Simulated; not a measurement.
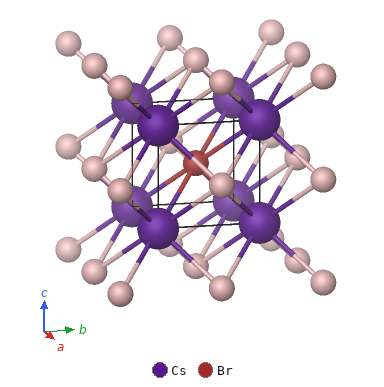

The image is a ball-and-stick drawing of a crystal, viewed slightly off an axis. The outline marks the unit cell. Periodic images bonded to atoms of the box are shown as well, in fainter colours.

CsBr, a = 4.286 Å, b = 4.286 Å, c = 4.319 Å, α = 90.00°, β = 90.00°, γ = 90.00°. Strictly the space group is P4/mmm (No. 123, within 0.01 Å). It is a distorted form of a primitive cubic structure, space group Pm-3m (No. 221) within 0.25 Å: caesium chloride (CsCl, B2) type. The structure was taken from a structure type filled with these elements by a generator (whether the compound takes this form wasn't checked). The cell was then strained or its atoms displaced on purpose. It went into a calculation with the program.

This one geometry was computed with an electronic-structure code (DFT, plane waves, PAW) at three levels of theory: PBE, HSE06 and r2SCAN. It was relaxed with r2SCAN and then strained.

### How does the band gap change with the level of theory?

PBE: a gap of 4.49 eV, direct; r2SCAN: a gap of 5.26 eV, direct; HSE06: a gap of 5.66 eV, direct.

### Collect the results in a table.

| level | cutoff (eV) | k-mesh of the run's cell | gap (eV) | pressure (GPa) |
| --- | --- | --- | --- | --- |
| PBE | 420 | 6×6×6 | 4.49 | 0.9 |
| HSE06 | 420 | 4×4×4 | 5.66 | 0.6 |
| r2SCAN | 500 | 6×6×6 | 5.26 | 0.3 |

Gaps are taken on the k-mesh, the band path or extra points of each run.

Wall time of the runs with 2 atoms in the input: PBE single point, 1.9 s; r2SCAN single point, 4.1 s; HSE06 single point, 43 s. They ran on 4 threads (processor not recorded). Launch command: `dft run input.yaml --threads 4 --pin off --max-ram 3686MiB --backend cpu --events-out ev --progress --plain --runs-dir out`. The times give a sense of scale, and aren't a controlled comparison. The program was a development build.
